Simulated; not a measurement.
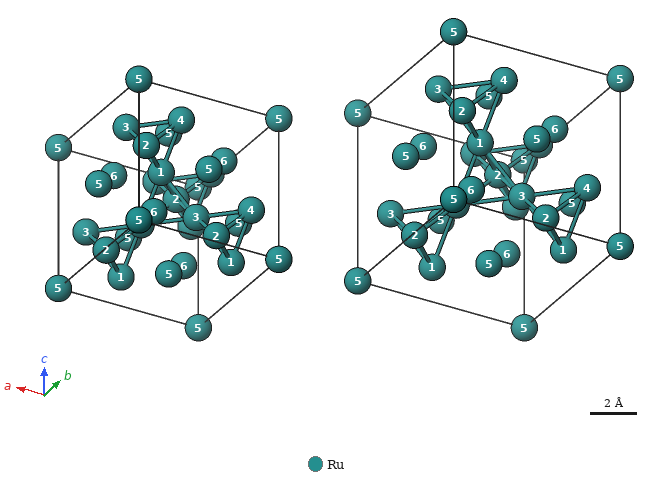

Two geometries of crystalline Ru (a generated structure, set up in Fd-3m) (coarse preliminary run), drawn at one scale. One is the start of a relaxation, the other its converged end. The picture is a ball-and-stick view of the conventional cell (4 times the calculation's cell), seen from a free direction. Lengths and directions refer to the drawn axes.

Computed with DFT PBE, scalar-relativistic, plane waves, PAW. Settings: plane-wave cutoff 420 eV; k-point mesh 4 × 4 × 4; occupations gaussian; smearing width 0.1 eV; no spin polarisation; cell and atoms relaxed; force threshold 0.04 eV/Å; at most 70 steps.

> Which geometry has the lower energy?

The left one is the relaxed one. After 5 accepted moves (6 points after the start) the energy has fallen by 2030 meV per atom. All forces vanish by symmetry, so only the cell relaxes. Pressure: −37.18 GPa at the start and 0.01 GPa at the end. At 1 point the geometry stayed and the basis and grid were re-selected for the new cell (energy shift of 2.8 meV per atom at most each time). The atoms keep their places relative to the cell (all moves are under 0.005 Å). The drawn cell changes as follows: a = b = c 8.406 → 7.058 Å (−16.0 %); the volume changes by −40.8 %. Some distances before and after: Ru1–Ru2 2.972 → 2.495 Å. The space group stays Fd-3m (No. 227). The run took 51 s on 1 thread of Arm Neoverse N1 (shared host), peak memory 0.39 GiB.
